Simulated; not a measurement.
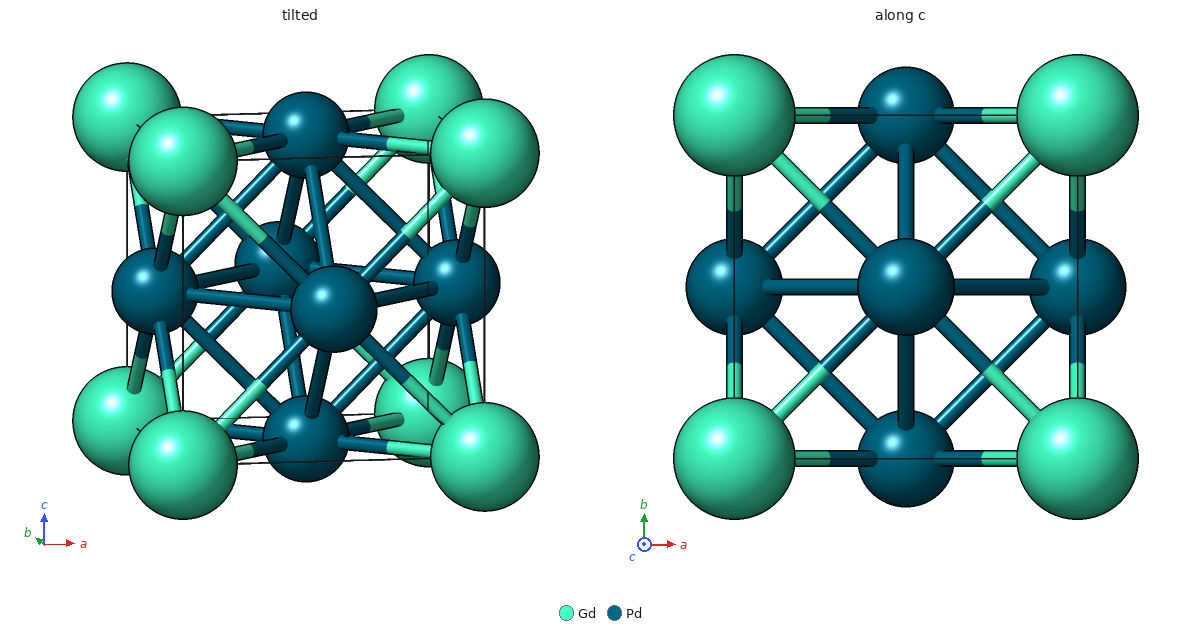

Drawn in the ball-and-stick manner and seen slightly off an axis and along the c axis. The conventional unit cell is outlined; an atom on or near a face, edge or corner is repeated at each equivalent position.

GdPd3, Cu₃Au (L1₂) type, space group Pm-3m (No. 221), a = 4.080 Å, b = 4.080 Å, c = 4.080 Å, α = 90.00°, β = 90.00°, γ = 90.00°. Origin of the cell: a structure type known for this compound. Earlier steps of the study, as a rule a relaxation of our own, may have changed the cell and positions, so they can lie some per cent off the listed ones. It was the input of a calculation with the program.

This one geometry was computed with an electronic-structure code (DFT, plane waves, PAW) at three levels of theory: PBE+U (U_eff = 5.00 eV on Gd f), PBE+U with spin-orbit coupling (U_eff = 5.00 eV on Gd f) and LDA+U (U_eff = 6.00 eV on Gd f).

Question: Which level gives the highest pressure at this volume, and what does that say about its equilibrium volume?

Answer: Highest: PBE+U (U_eff = 5.00 eV on Gd f) (7.5 GPa) and PBE+U with spin-orbit coupling (U_eff = 5.00 eV on Gd f) (7.4 GPa), which points to the largest equilibrium volume. Lowest, with the smallest volume: LDA+U (U_eff = 6.00 eV on Gd f) (-4.8 GPa). Levels within 0.5 GPa of each other can't be told apart.

Question: How does the band gap change with the level of theory?

Answer: All levels give a metal.

Question: Collect the results in a table.

Answer:
| level | cutoff (eV) | k-mesh of the run's cell | gap (eV) | pressure (GPa) | absolute moment (μB/atom) |
| --- | --- | --- | --- | --- | --- |
| PBE+U (U_eff = 5.00 eV on Gd f) | 420 | 8×8×8 | metal | 7.5 | 1.80 |
| PBE+U with spin-orbit coupling (U_eff = 5.00 eV on Gd f) | 420 | 8×8×8 | metal | 7.4 | 1.79 |
| LDA+U (U_eff = 6.00 eV on Gd f) | 420 | 8×8×8 | metal | -4.8 | 1.80 |

Gaps are taken on the k-mesh or band path of each run.

Wall times with 4 atoms in the input: LDA+U single point, 4.3 s on 4 threads of Arm Neoverse V2; PBE+U single point, 5 s on 4 threads of Intel Xeon Platinum 8259CL (Skylake/Cascade Lake); PBE+U single point with spin-orbit coupling, 1.9 min on 4 threads of Intel Xeon Platinum 8259CL (Skylake/Cascade Lake). Launch command: `dft run input.yaml --threads 4 --pin off --max-ram 9216MiB --backend cpu --events-out ev --progress --plain --runs-dir out`. The times give a sense of scale, and aren't a controlled comparison. The hosts were shared, and the program was a development build.
